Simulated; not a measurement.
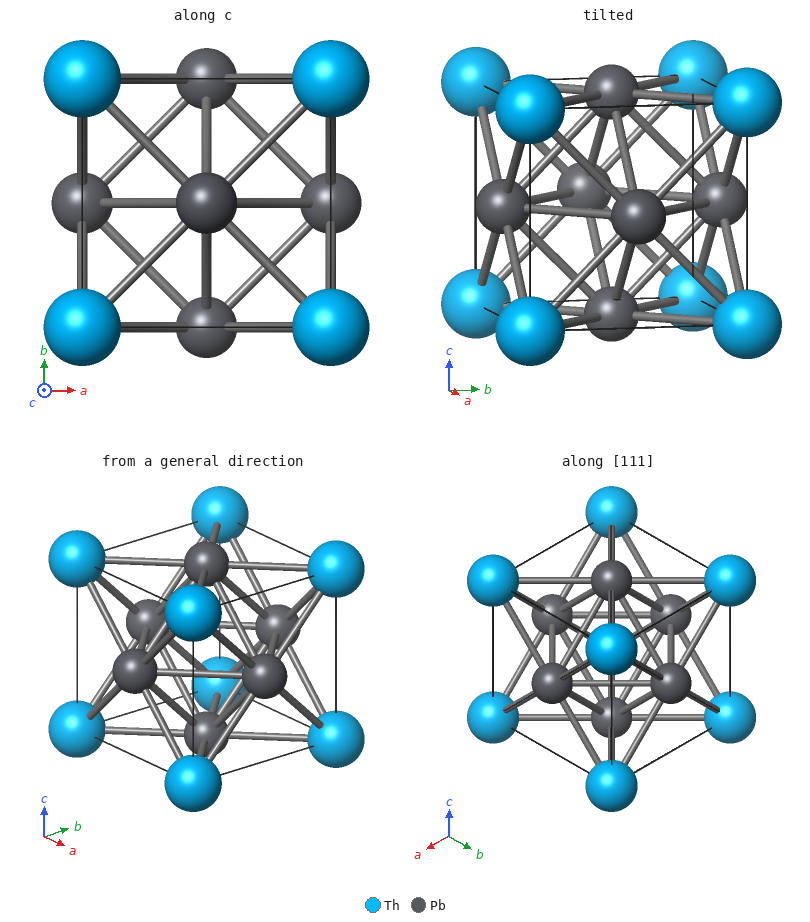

A ball-and-stick rendering, viewed along the c axis, slightly off an axis, from a general direction and along [111]. The edges of the conventional unit cell are marked.

> Which compound is drawn?

ThPb₃. The cell holds 1 Th, 3 Pb, counting shared atoms by their share.

> Identify the Bravais lattice.

Primitive cubic.

> Structure type?

Cu₃Au (L1₂) type.

> How do the bonded atoms link up through the crystal?

The bonds build a three-dimensional framework.

Provenance: a structure type known for this compound. Earlier steps of the study may have refined or changed the cell and positions. It was run through an electronic-structure code as a DFT input.

Cost: the PBE single point with spin-orbit coupling behind this needed 26 s (wall time) on 8 threads of Intel Xeon Platinum 8488C (Sapphire Rapids). Shared host; development build.
